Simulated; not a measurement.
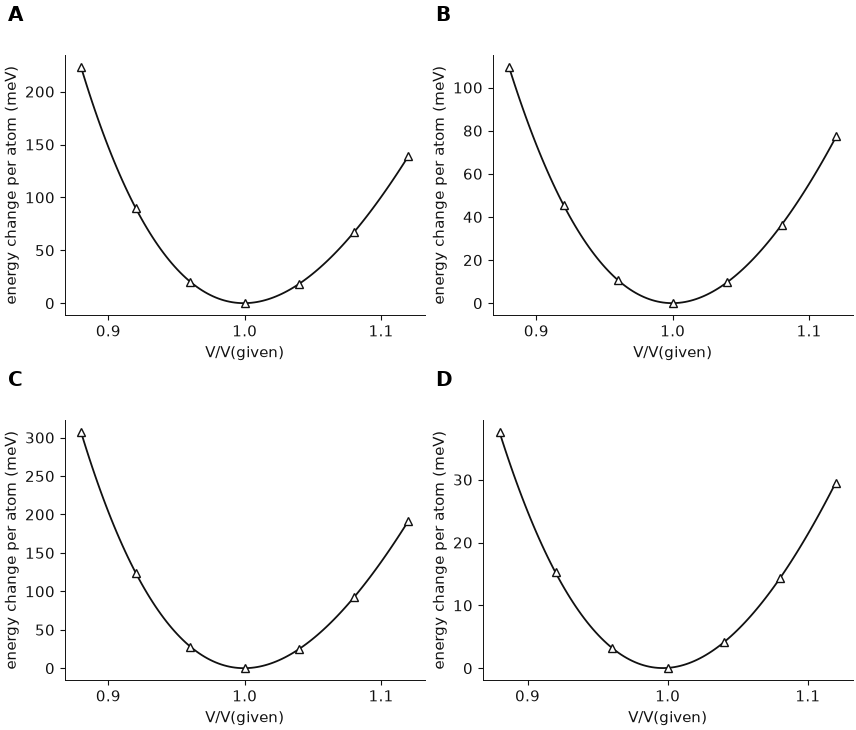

Each panel shows the energy change per atom against V/V(given) for one of these solids: Ir, P6_3/mmc (No. 194), 14.3 Å³/atom; Rh, P6_3/mmc (No. 194), 13.7 Å³/atom; Ti, P6_3/mmc (No. 194), 17.3 Å³/atom; Yb, Fm-3m (No. 225), 35.2 Å³/atom.

Method: plane-wave DFT, scalar-relativistic PAW made under PBE with cores redone for the functional, no dispersion; the given relaxed cell is scaled uniformly, energy at zero smearing counts from the unscaled cell, pressure at the given Fermi-Dirac smearing is positive in compression. Level: r2SCAN, spin-polarised. The state reached is without moments.

Match the panels to the solids.

Answer. A is Rh (energy change per atom from 0 meV to 223 meV, V0 13.73 Å³/atom, B0 281 GPa); B is Ti (energy change per atom from 0 meV to 109 meV, V0 17.3 Å³/atom, B0 117 GPa); C is Ir (energy change per atom from 0 meV to 307 meV, V0 14.26 Å³/atom, B0 373 GPa); D is Yb (energy change per atom from 0.00 meV to 37.53 meV, V0 35.06 Å³/atom, B0 20.9 GPa).

For Ir, limits of the calculation: search for a lower magnetic state is off.

For Rh, limits of the calculation: search for a lower magnetic state is off.

Timing: 28 timed runs behind this (r2SCAN equation of state) needed 12 s to 5.4 min of wall time each (median 18 s), on 2 to 4 threads of Arm Neoverse V1 or Arm Neoverse V2 (where recorded). Some hosts were shared with other jobs. The program was a development build.
